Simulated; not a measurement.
**O: geometry relaxation**

System: O (2 atoms in the cell).
Method: DFT, LDA, all-electron LAPW, scalar-relativistic, no spin polarisation.

It belongs to a series of runs on one base structure; here: beta_tin relaxed under pressure, LAPW. Figures and captions count atoms from 1; the log counts them from 0 in places.

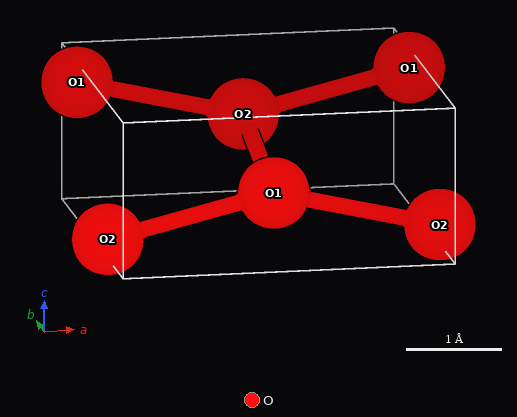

Figure 1. The input geometry (ball-and-stick view of the cell 2 times as large as that of the calculation, set on its symmetry axes, seen slightly off an axis; atoms are numbered from 1 in the order of the input). An atom can appear more than once, as a periodic image.

Input:
```yaml
crystal:
  lattice:
    - [-1.7774549741, 1.7774549741, 0.8453223214]
    - [1.7774549741, -1.7774549741, 0.8453223214]
    - [1.7774549741, 1.7774549741, -0.8453223214]
  atoms:
    - { symbol: O, position: [-0.375, -0.125, -0.25] }
    - { symbol: O, position: [0.375, 0.125, 0.25] }
kpoints:
  mp_grid: { grid: [20, 20, 20] }
scf:
  occupations: { method: fermi_dirac, width: 0.05 }
hamiltonian:
  xc: lda
  pseudopotentials: { kind: all_electron, lapw: { basis_error: 0.0005 } }
output:
  forces: true
  stress: true
  eigenvalues: true
relax:
  f_tol: 0.005
  max_steps: 12
  cell: { p_target: 140.0, stress_tol: 0.07 }
```

Launch command:
```bash
dft run input.yaml --threads 1 --pin off --max-ram 3584MiB --backend cpu --events-out ev --progress --plain --runs-dir out
```

The program's output:
```
The last accepted step is kept in [file] (removed where the run ends without a failure and the disk answers)
LAPW: plane waves up to 11.910 Å⁻¹, error target 5.0e-4 eV per atom; small_component_spin mean_spin; O in spheres of 0.820 Å, 8 of its electrons in bands, Dirac shells [] (how accurate: hamiltonian.pseudopotentials.lapw.basis_error, Limitations)
Engine: dft, aarch64-unknown-linux-gnu
Pseudopotentials: kind: all_electron
Pseudopotential: O, LAPW, valence charge 8, lapw/all_electron/scalar/gaussian/O, Koelling and Harmon's equation, gaussian nucleus
Functional definition: SPW92
  exchange = slater_x
  correlation = pw_c
Crystal: 2 atoms, lattice volume = 10.683 Å³
Basis set: ecut = 540.4291392457159 eV, 303 PW (Γ), FFT grids on a1+a2, a2, a3, exchange–correlation at level 2
Bands: 12, of which v1, the nominal top of the filled ones, is band 8 counted from 1 (7 counted from 0)
Symmetry: 16 space group operations
Space group: I41/amd (ITA 141), of the structure as read, at distance tolerance 2.2e-5 Å
k-points: 641 of 8000
Non-local potential: O, projectors of the file, none
Initial density: superposition of atomic densities (chi_scale 0.1, normalization cell)
Initial wavefunctions: plane waves of lowest kinetic energy (no species holds an atomic orbital)
Functional: x = slater, c = lda
iter 1 solved again at ethr=6.12e-4 eV; its pass at ethr=1.00e-1 eV (dr2=9.80e-2 eV) is discarded
SCF iter   1: F=—  HF=-4062.086144 eV  |F-HF|=—  |Δ(HF+E_count)|=         —  Δρ=4.28e-2  dr2=9.77e-2  ethr=6.12e-4  ⟨swp⟩=2.3  Hψ=57725  notcnv=0
preconditioner: auto → none  [metal: Δε(μ)=0.007 eV  Ē_g=21.721 eV  σ=0.050 eV  W_gap=0.03  n_scr=4 (ndim 8)  ℏωp=39.4 eV  f_vac=0.000  D(μ)=1.06/eV (n_scr^D=16)  sad-step TF]
SCF iter   2: F=—  HF=-4062.017489 eV  |F-HF|=—  |Δ(HF+E_count)|=   6.87e-2  Δρ=2.31e-2  dr2=3.05e-2  ethr=6.11e-4  ⟨swp⟩=2.0  Hψ=24358  notcnv=0
iter 3 solved again at ethr=9.69e-6 eV; its pass at ethr=1.91e-4 eV (dr2=1.55e-3 eV) is discarded
SCF iter   3: F=—  HF=-4062.007621 eV  |F-HF|=—  |Δ(HF+E_count)|=   9.87e-3  Δρ=5.08e-3  dr2=1.55e-3  ethr=9.69e-6  ⟨swp⟩=2.0  Hψ=38753  notcnv=0
SCF iter   4: F=—  HF=-4062.007593 eV  |F-HF|=—  |Δ(HF+E_count)|=   2.85e-5  Δρ=9.70e-5  dr2=1.23e-7  ethr=9.69e-6  ⟨swp⟩=2.0  Hψ=21901  notcnv=0
SCF iter   5: F=-4062.007592 eV  HF=-4062.007592 eV  |F-HF|=5.29e-10  |Δ(HF+E_count)|=   6.61e-7  Δρ=1.07e-5  dr2=1.79e-9  ethr=7.72e-10  ⟨swp⟩=3.0  Hψ=25778  notcnv=0
SCF 1 converged in 5 iterations: F = -4062.007592 eV  dr2 = 1.79e-9
relax step   1: F+E_penalty+E_count = -4062.00759212 eV  Δ(F+E_penalty+E_count) = +0.000e0 eV  max|allowed force component| = 1.388e-17 eV/Å  Δτ_max = 0.0000 Å  P = +139.744 GPa  Ω = 10.683 Å³  (5 SCF iters, accepted)
Crystal: 2 atoms, lattice volume = 10.679 Å³
Basis set: ecut = 540.5427246384196 eV, 303 PW (Γ), FFT grids on a1+a2, a2, a3, exchange–correlation at level 2
Initial density: handed on by an earlier stage of this run
Initial wavefunctions: those handed on with the density
iter 1 solved again at ethr=7.41e-10 eV; its pass at ethr=1.00e-1 eV (dr2=1.19e-7 eV) is discarded
SCF iter   1: F=—  HF=-4062.004654 eV  |F-HF|=—  |Δ(HF+E_count)|=         —  Δρ=3.66e-5  dr2=6.44e-8  ethr=7.41e-10  ⟨swp⟩=4.4  Hψ=43287  notcnv=0
preconditioner: auto → none  [metal: Δε(μ)=0.009 eV  Ē_g=21.657 eV  σ=0.050 eV  W_gap=0.05  n_scr=4 (ndim 8)  ℏωp=39.4 eV  f_vac=0.000  D(μ)=0.94/eV (n_scr^D=8)]
SCF iter   2: F=-4062.004654 eV  HF=-4062.004654 eV  |F-HF|=2.13e-9  |Δ(HF+E_count)|=   6.15e-8  Δρ=1.29e-5  dr2=7.36e-9  ethr=4.02e-10  ⟨swp⟩=2.0  Hψ=21900  notcnv=0
SCF 2 converged in 2 iterations: F = -4062.004654 eV  dr2 = 7.36e-9
relax step   2: F+E_penalty+E_count = -4062.00465364 eV  Δ(F+E_penalty+E_count) = +2.938e-3 eV  max|allowed force component| = 8.674e-18 eV/Å  Δτ_max = 0.0000 Å  P = +139.972 GPa  Ω = 10.679 Å³  (2 SCF iters, accepted)
Basis set: ecut = 540.5663697148809 eV, 303 PW (Γ), FFT grids on a1+a2, a2, a3, exchange–correlation at level 2
iter 1 solved again at ethr=1.60e-9 eV; its pass at ethr=1.00e-1 eV (dr2=2.56e-7 eV) is discarded
SCF iter   1: F=—  HF=-4062.004042 eV  |F-HF|=—  |Δ(HF+E_count)|=         —  Δρ=3.21e-5  dr2=4.41e-8  ethr=1.60e-9  ⟨swp⟩=4.1  Hψ=43533  notcnv=0
preconditioner: auto → none  [metal: Δε(μ)=0.010 eV  Ē_g=21.657 eV  σ=0.050 eV  W_gap=0.05  n_scr=4 (ndim 8)  ℏωp=39.4 eV  f_vac=0.000  D(μ)=0.94/eV (n_scr^D=8)]
SCF iter   2: F=-4062.004042 eV  HF=-4062.004042 eV  |F-HF|=5.38e-9  |Δ(HF+E_count)|=   3.47e-8  Δρ=1.22e-5  dr2=6.14e-9  ethr=2.76e-10  ⟨swp⟩=2.0  Hψ=21900  notcnv=0
SCF 3 converged in 2 iterations: F = -4062.004042 eV  dr2 = 6.14e-9
relax step   3: F+E_penalty+E_count = -4062.00404237 eV  Δ(F+E_penalty+E_count) = +6.113e-4 eV  max|allowed force component| = 1.735e-18 eV/Å  Δτ_max = 0.0000 Å  P = +140.023 GPa  Ω = 10.679 Å³  (2 SCF iters, accepted)
Crystal: 2 atoms, lattice volume = 10.678 Å³
Basis set: ecut = 540.5763301993358 eV, 303 PW (Γ), FFT grids on a1+a2, a2, a3, exchange–correlation at level 2
iter 1 solved again at ethr=1.34e-8 eV; its pass at ethr=1.00e-1 eV (dr2=2.14e-6 eV) is discarded
SCF iter   1: F=—  HF=-4062.003786 eV  |F-HF|=—  |Δ(HF+E_count)|=         —  Δρ=7.28e-5  dr2=2.41e-7  ethr=1.34e-8  ⟨swp⟩=4.1  Hψ=43632  notcnv=0
preconditioner: auto → none  [metal: Δε(μ)=0.005 eV  Ē_g=21.660 eV  σ=0.050 eV  W_gap=0.03  n_scr=4 (ndim 8)  ℏωp=39.4 eV  f_vac=0.000  D(μ)=0.94/eV (n_scr^D=8)]
SCF iter   2: F=-4062.003786 eV  HF=-4062.003786 eV  |F-HF|=4.58e-8  |Δ(HF+E_count)|=   2.32e-7  Δρ=2.64e-5  dr2=3.03e-8  ethr=1.51e-9  ⟨swp⟩=2.0  Hψ=21900  notcnv=0
SCF 4 converged in 2 iterations: F = -4062.003786 eV  dr2 = 3.03e-8
relax step   4: F+E_penalty+E_count = -4062.00378599 eV  Δ(F+E_penalty+E_count) = +2.564e-4 eV  max|allowed force component| = 1.041e-17 eV/Å  Δτ_max = 0.0000 Å  P = +140.054 GPa  Ω = 10.678 Å³  (2 SCF iters, accepted)
Basis set: ecut = 540.5435113070964 eV, 303 PW (Γ), FFT grids on a1+a2, a2, a3, exchange–correlation at level 2
iter 1 solved again at ethr=5.18e-9 eV; its pass at ethr=1.00e-1 eV (dr2=8.28e-7 eV) is discarded
SCF iter   1: F=—  HF=-4062.004636 eV  |F-HF|=—  |Δ(HF+E_count)|=         —  Δρ=5.85e-5  dr2=1.66e-7  ethr=5.18e-9  ⟨swp⟩=4.0  Hψ=42562  notcnv=0
preconditioner: auto → none  [metal: Δε(μ)=0.005 eV  Ē_g=21.659 eV  σ=0.050 eV  W_gap=0.03  n_scr=4 (ndim 8)  ℏωp=39.4 eV  f_vac=0.000  D(μ)=0.95/eV (n_scr^D=8)]
SCF iter   2: F=-4062.004636 eV  HF=-4062.004636 eV  |F-HF|=3.19e-8  |Δ(HF+E_count)|=   1.64e-7  Δρ=2.08e-5  dr2=1.97e-8  ethr=1.04e-9  ⟨swp⟩=2.0  Hψ=21901  notcnv=0
SCF 5 converged in 2 iterations: F = -4062.004636 eV  dr2 = 1.97e-8
relax step   5: F+E_penalty+E_count = -4062.00463607 eV  Δ(F+E_penalty+E_count) = -8.501e-4 eV  max|allowed force component| = 1.735e-18 eV/Å  Δτ_max = 0.0000 Å  P = +139.995 GPa  Ω = 10.679 Å³  (2 SCF iters, accepted)
Basis set: ecut = 540.5435113070964 eV, 319 PW (Γ), FFT grids on a1+a2, a2, a3, exchange–correlation at level 2
iter 1 solved again at ethr=1.24e-10 eV; its pass at ethr=1.00e-1 eV (dr2=1.98e-8 eV) is discarded
SCF iter   1: F=—  HF=-4062.004636 eV  |F-HF|=—  |Δ(HF+E_count)|=         —  Δρ=2.08e-5  dr2=1.96e-8  ethr=1.24e-10  ⟨swp⟩=3.1  Hψ=37340  notcnv=0  reapply=4
SCF iter   2: F=-4062.004636 eV  HF=-4062.004636 eV  |F-HF|=4.67e-9  |Δ(HF+E_count)|=   2.14e-8  Δρ=7.64e-6  dr2=2.38e-9  ethr=1.23e-10  ⟨swp⟩=2.0  Hψ=21901  notcnv=0
SCF 6 converged in 2 iterations: F = -4062.004636 eV  dr2 = 2.38e-9
relax step   6: F+E_penalty+E_count = -4062.00463638 eV  Δ(F+E_penalty+E_count) = -3.029e-7 eV  max|allowed force component| = 3.469e-18 eV/Å  Δτ_max = 0.0000 Å  P = +139.994 GPa  Ω = 10.679 Å³  stress off target by 7.03e-3 GPa  SCF on the basis re-selected at this cell (its energy is not comparable with the rows above)  (2 SCF iters)
```

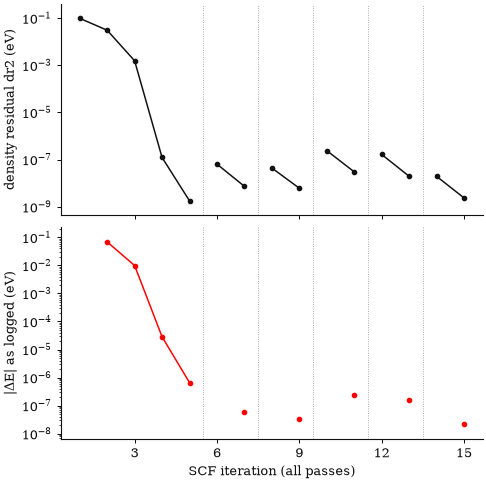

Figure 2. Convergence of the self-consistent field: density residual dr2 and size of the energy change against the SCF iteration. The dotted lines part the SCF passes of the relaxation: geometry steps, rejected trials and re-solves on a re-selected basis. The 6 passes take 2 to 5 iterations each, 15 in all.

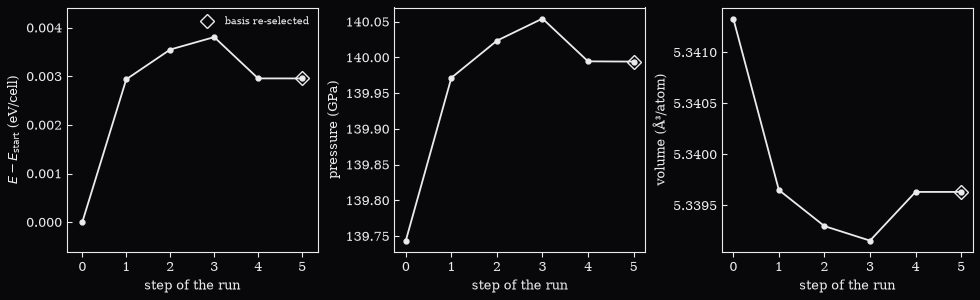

Figure 3. Progress of the relaxation, step by step (the first geometry is step 0 here and step 1 in the log). The atoms keep their places relative to the cell (all moves are under 0.005 Å). The space group stays I4_1/amd (No. 141). After 4 geometry steps the energy has risen by 3.0 meV per cell of the calculation. All forces vanish by symmetry, so only the cell relaxes. The pressure goes from 139.74 to 139.99 GPa. A last SCF at the same geometry on a re-selected plane-wave basis shifts the energy by next to nothing (0.0 meV per cell of the calculation). (Atoms are counted from 1 in the order of the input.)

```
basis re-selected at this cell: Δ(F+E_penalty+E_count) = -3.029e-7 eV, ΔP = -0.000 GPa vs the last step (what re-selecting the basis moved, after the strain that the cell walked since its last selection, with what the two solves' SCF thresholds leave and, on support functions, any second-order correction that the steps lacked; it is no measure of the basis error at this ecutwfc). This SCF's stress stands 7.03e-3 GPa from its target on what of the cell is left free (relax.cell.stress_tol is 7.00e-2 GPa) and its largest allowed force component is 3.47e-18 eV/Å (relax.f_tol is 5.00e-3 eV/Å): within both
SCF converged after 2 iterations
Free energy (F): -4062.004636 eV
Harris-Foulkes:  -4062.004636 eV  (|F-HF|=4.67e-9)
Internal energy: -4061.996722 eV  (E = F + TS)
E sigma→0 (E₀):  -4062.000679 eV
Entropy (-TS):   -0.007914 eV (-3.957 meV/atom)
Fermi energy:    13.211678 eV
--- Per-component energies (eV) ---
  E_band       = -1932.298627
  E_kinetic    = 4075.973040
  E_xc         = -436.908243
  E_electrostatic = -7701.061518  (all electrons and nuclei)
  E_smearing   = -0.007914  (= −TS)
  E_closure    = 0.000000  (closes the sum)
  E_atoms      = -4055.928987  (free atoms, spherical and without spin; not in F)
  Σ components = -4062.004636   (vs F -4062.004636, Δ=0.00e0)
  Basis errors (estimates in eV, not in F): energy 1.9e-4 per atom: plane waves 1.7e-4 (1.0e-4 summed), levels above the bands 1.2e-176, relativity 2.6e-9, radial functions 1.2e-5, core shells 0.0e0; eigenvalues (radial functions only) 9.7e-7; not estimated: angular momenta, meshes, grids; target (lapw.basis_error) 5.0e-4; muffin-tin radii O 0.820 Å
--- Forces (eV/Å), atoms counted from 1 ---
  atom   1  O     -0.00000000    -0.00000000     0.00000000
  atom   2  O     -0.00000000     0.00000000     0.00000000
  max |Σ_I F_I| component: 1.39e-17 eV/Å
--- Stress (GPa, compression-positive) ---
      139.992968       0.000000      -0.000000
        0.000000     139.992968       0.000000
       -0.000000       0.000000     139.996631
  P = ⅓ Tr σ = 139.9942 GPa (1399.942 kbar)
--- Band table (eV; the first three rows and the last of 641) ---
  k-point 0: bands = ["-491.5892", "-491.5892", "-14.6181", "-3.6173", "4.2350", "4.2350", "13.9290", "13.9290", "17.5791", "17.5898", "24.4230", "34.6126"]
  k-point 1: bands = ["-491.5892", "-491.5892", "-14.5744", "-3.7500", "4.2772", "4.3115", "13.8324", "13.8462", "17.5821", "17.5877", "24.5878", "34.6870"]
  k-point 2: bands = ["-491.5892", "-491.5892", "-14.4435", "-4.1287", "4.4033", "4.5280", "13.5521", "13.6045", "17.5816", "17.5891", "25.0728", "34.8988"]
  k-point 640: bands = ["-491.5892", "-491.5892", "-8.8261", "-8.8261", "0.0356", "0.0356", "15.5287", "15.5287", "17.3423", "17.3423", "39.3501", "39.3501"]
--- Relaxed structure (5 steps of the walk, 5 accepted, 1 SCFs on fresh bases) ---
  F+E_penalty+E_count = -4062.00463638 eV   max|allowed force component| = 3.469e-18 eV/Å   (the final SCF, on the basis selected at the relaxed cell)
  cell:  # Å, volume = 10.6793 Å³
    - [-1.7777343538961625, 1.7777343538961625, 0.8447884585574744]
    - [1.7777343538961625, -1.7777343538961625, 0.8447884585574744]
    - [1.7777343538961625, 1.7777343538961625, -0.8447884585574744]
  atoms:
    - { symbol: O, position: [-0.375, -0.12500000000000003, -0.25] }
    - { symbol: O, position: [0.375, 0.12500000000000003, 0.25] }
```

Trajectory as extended XYZ (Å, eV, eV/Å), 6 frames, from step=1 to step=6:
```
2
Lattice="-1.7775 1.7775 0.8453 1.7775 -1.7775 0.8453 1.7775 1.7775 -0.8453" Properties=species:S:1:pos:R:3:forces:R:3 step=1 energy=-4062.00759 pressure_GPa=139.74
O     0.0000   -0.8887   -0.2113    0.0000   0.0000   0.0000
O     0.0000    0.8887    0.2113    0.0000   0.0000   0.0000
2
Lattice="-1.7773 1.7773 0.8452 1.7773 -1.7773 0.8452 1.7773 1.7773 -0.8452" Properties=species:S:1:pos:R:3:forces:R:3 step=2 energy=-4062.00465 pressure_GPa=139.97
O     0.0000   -0.8887   -0.2113    0.0000   0.0000   0.0000
O     0.0000    0.8887    0.2113    0.0000   0.0000   0.0000
2
Lattice="-1.7773 1.7773 0.8451 1.7773 -1.7773 0.8451 1.7773 1.7773 -0.8451" Properties=species:S:1:pos:R:3:forces:R:3 step=3 energy=-4062.00404 pressure_GPa=140.02
O     0.0000   -0.8887   -0.2113    0.0000   0.0000   0.0000
O     0.0000    0.8887    0.2113    0.0000   0.0000   0.0000
2
Lattice="-1.7776 1.7776 0.8449 1.7776 -1.7776 0.8449 1.7776 1.7776 -0.8449" Properties=species:S:1:pos:R:3:forces:R:3 step=4 energy=-4062.00379 pressure_GPa=140.05
O     0.0000   -0.8888   -0.2112    0.0000   0.0000   0.0000
O     0.0000    0.8888    0.2112    0.0000   0.0000   0.0000
2
Lattice="-1.7777 1.7777 0.8448 1.7777 -1.7777 0.8448 1.7777 1.7777 -0.8448" Properties=species:S:1:pos:R:3:forces:R:3 step=5 energy=-4062.00464 pressure_GPa=139.99
O     0.0000   -0.8889   -0.2112    0.0000   0.0000   0.0000
O     0.0000    0.8889    0.2112    0.0000   0.0000   0.0000
2
Lattice="-1.7777 1.7777 0.8448 1.7777 -1.7777 0.8448 1.7777 1.7777 -0.8448" Properties=species:S:1:pos:R:3:forces:R:3 step=6 energy=-4062.00464 pressure_GPa=139.99
O     0.0000   -0.8889   -0.2112    0.0000   0.0000   0.0000
O     0.0000    0.8889    0.2112    0.0000   0.0000   0.0000
```

Key numbers:

```csv
quantity,value
outcome,converged
space group (tolerance 0.01 Å),I4₁/amd (141)
electrons in bands,16
free energy,−4062.0046 eV
Fermi energy,13.212 eV
pressure,139.99 GPa
final volume,10.68 Å³
largest force (length of the vector) at the end,under 0.001 eV/Å
final cell,"a = 2.652 Å, b = 2.652 Å, c = 2.652 Å, α = 95.82°, β = 95.82°, γ = 142.85°"
hardware,"1 thread of Arm Neoverse V2, 112 GiB of memory available, shared host"
wall time,2.6 min
peak memory,0.84 GiB
```

Notes:

The cell was relaxed to the target pressure of the input; what is minimised is then the enthalpy E + pV.
